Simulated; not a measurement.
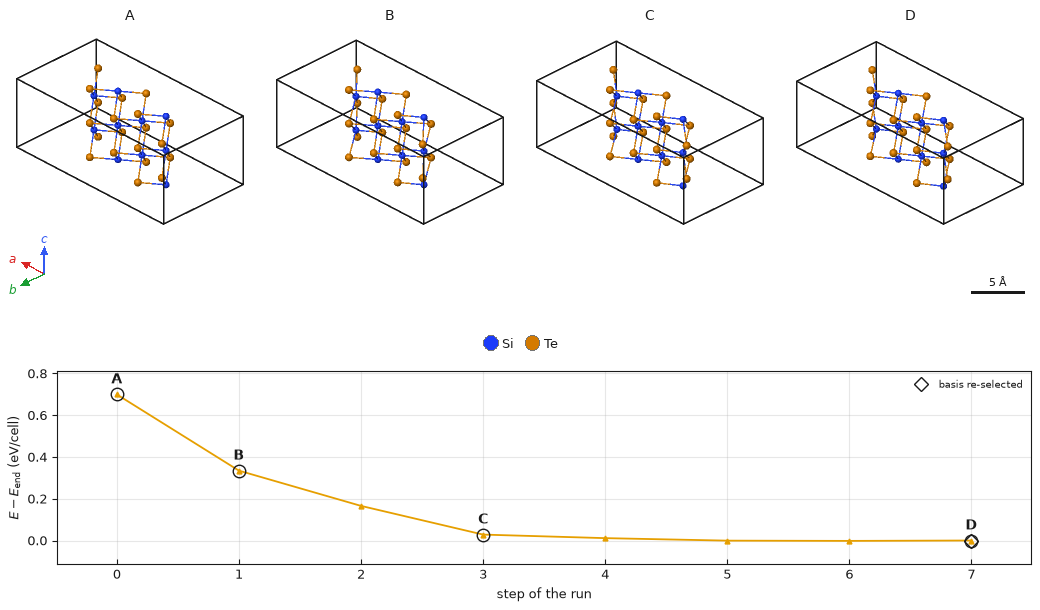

Frames of a relaxation of a wire of composition SiTe₂, marked on the history of the run. The picture is a ball-and-stick view of the 2 repeat of the cell, with the vacuum cut short, seen from a free direction.

Case: zigzag ribbon, 4 formula units a period.

Computed with DFT PBE, scalar-relativistic, plane waves, PAW.

Input file:
```yaml
crystal:
  lattice:
    - [21.1, 0.0, 0.0]
    - [0.0, 12.5, 0.0]
    - [0.0, 0.0, 3.7972824111]
  atoms:
    - { symbol: Si, position: [0.2662173199, 0.5, 0.0] }
    - { symbol: Si, position: [0.42207244, 0.5, 0.5] }
    - { symbol: Si, position: [0.57792756, 0.5, 0.0] }
    - { symbol: Si, position: [0.7337826801, 0.5, 0.5] }
    - { symbol: Te, position: [0.2142656132, 0.6299168492, 0.5] }
    - { symbol: Te, position: [0.3701207333, 0.6299168492, 0.0] }
    - { symbol: Te, position: [0.5259758533, 0.6299168492, 0.5] }
    - { symbol: Te, position: [0.6818309734, 0.6299168492, 0.0] }
    - { symbol: Te, position: [0.3181690266, 0.3700831508, 0.5] }
    - { symbol: Te, position: [0.4740241467, 0.3700831508, 0.0] }
    - { symbol: Te, position: [0.6298792667, 0.3700831508, 0.5] }
    - { symbol: Te, position: [0.7857343868, 0.3700831508, 0.0] }
basis:
  ecutwfc: 420
kpoints:
  mp_grid: { grid: [1, 1, 23] }
hamiltonian:
  xc: pbe
scf:
  occupations: { method: gaussian, width: 0.05 }
output:
  forces: true
  stress: true
  eigenvalues: true
  populations: true
  write_density: true
  write_potential: true
  elf: true
  volumetric_format: npy
relax:
  adjacent_minimum: "off"
  f_tol: 0.02
  max_steps: 45
  cell: { fix: [a, b, alpha, beta, gamma], stress_tol: 0.03 }
```

Command:
```bash
dft run input.yaml --threads 4 --pin off --max-ram 11264MiB --backend cpu --events-out ev --progress --plain --runs-dir out
```

### What happens along the run?

The largest moves relative to the centre of the atoms, 0.58 Å, are those of Te5 and Te12. By element the largest moves are Te 0.58 Å, Si 0.37 Å. Along the periodic axis the drawn cell goes c 7.595 → 7.313 Å (−3.7 %). Among the contacts that change: Si1–Te5 2.728 → 2.593 Å, Si1–Te6 2.728 → 2.622 Å, Si1–Te9 2.728 → 2.778 Å, Si2–Te10 2.728 → 2.695 Å. Bond angles that change, for instance: Te8–Si4–Te12 180.0° → 158.6°, Te11–Si4–Te12 88.2° → 107.9°, Si4–Te8–Si4 88.2° → 82.3°. After 6 accepted moves (7 points after the start) the energy has fallen by 0.700 eV per cell of the calculation. The largest force component goes from 1.1 to 0.01 eV/Å. The SCF was repeated once at an unchanged geometry on a basis and grid sized afresh for the cell, which shifted the energy by 1.8 meV per cell of the calculation at most. Energy changes below include the shifts from bases selected anew. From step 0 to 1: Si atoms move most (0.19 Å), energy −0.365 eV per cell of the calculation. From step 1 to 3: Te atoms move most (0.39 Å), energy −0.306 eV per cell of the calculation. From step 3 to 7: Te atoms move most (0.12 Å), energy −28.4 meV per cell of the calculation.

Limits of the set-up: the k-point mesh may be coarse for a cell with partly filled bands.

Run time: the PBE cell relaxation behind this (12 atoms in its input) took 4.2 min of wall time on 4 threads of AMD EPYC 7R43 (Zen 3), with a peak memory of 2.6 GiB. The host was shared, and the program was a development build.
